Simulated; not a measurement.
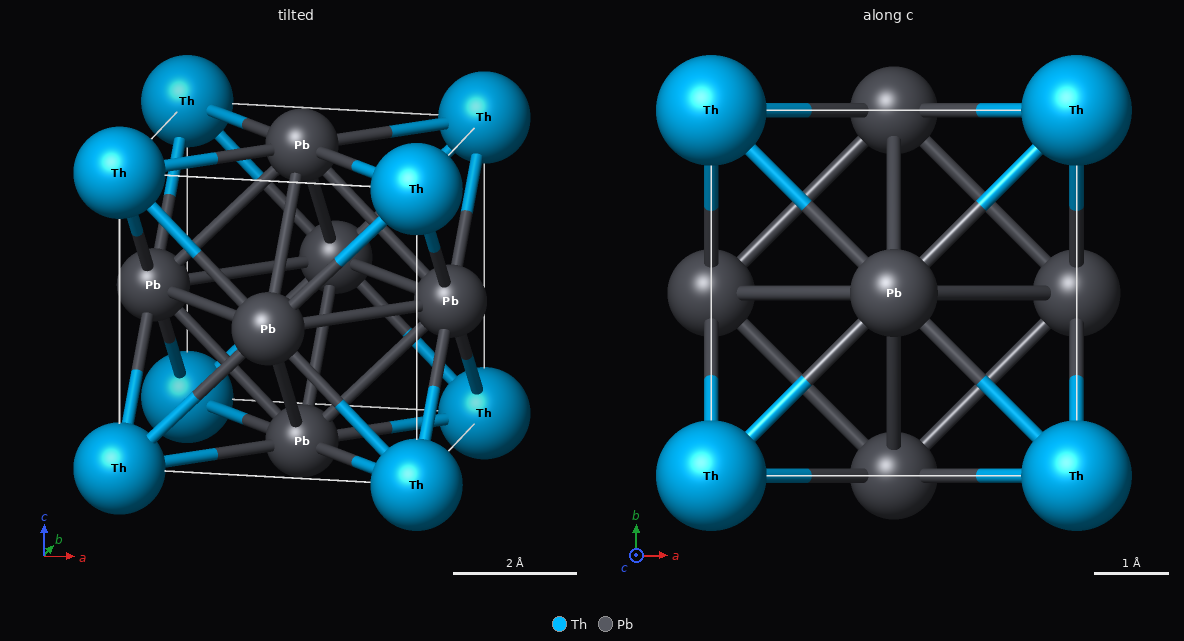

An orthographic ball-and-stick view of the structure, slightly off an axis and along the c axis. The conventional unit cell is drawn as a box. Cell: a = 4.99 Å, b = 4.99 Å, c = 4.99 Å, α = 90.00°, β = 90.00°, γ = 90.00°.

The structure is a generated cell, made by putting these elements into a known structure type (the compound may or may not exist in this form); no relaxation was done. It went into a calculation with the program.

Q: State composition, symmetry and coordination.

A: The solid is ThPb₃. It is primitive cubic, space group Pm-3m (No. 221). It belongs to the family called Cu₃Au (L1₂) type. Counting shared atoms by their share gives 1 Th, 3 Pb, or 4 atoms. Counting atoms within bonding range gives coordination numbers of Th 12 and Pb 12.

Method used: unnamed code, DFT, PAW plane waves, PBE, spin-orbit. It ran with 420 eV cutoff, 7×7×7 k-points, Fermi-Dirac smearing of 0.1 eV, no moments seeded, so the run stays non-magnetic, spinor wavefunctions.

Q: How large a gap does the method give, if there is one?

A: No gap: in this calculation bands cross the Fermi level.

Q: How are the electrons shared out in a Bader analysis?

A: Th +1.41 e; Pb -0.47 e.

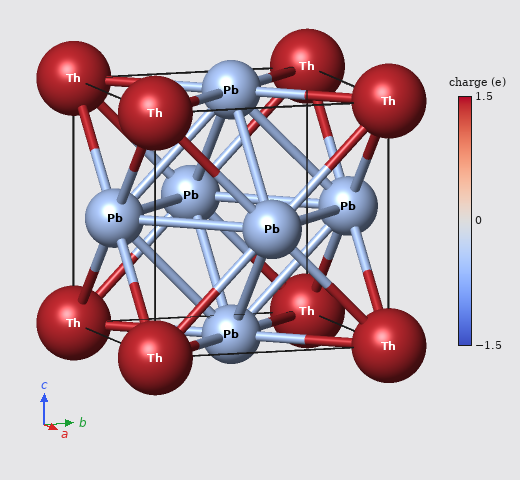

The atoms coloured by those charges. The run's cell of 4 atoms is drawn.

Q: Do the forces and the stress vanish for this geometry?

A: No. All forces vanish to within 0.01 eV/Å. The pressure is -2.2 GPa, so the cell would contract.

Timing: the run behind this (4 atoms in its input) took 46 s (wall time) on 2 threads (processor not recorded). The program was a development build.
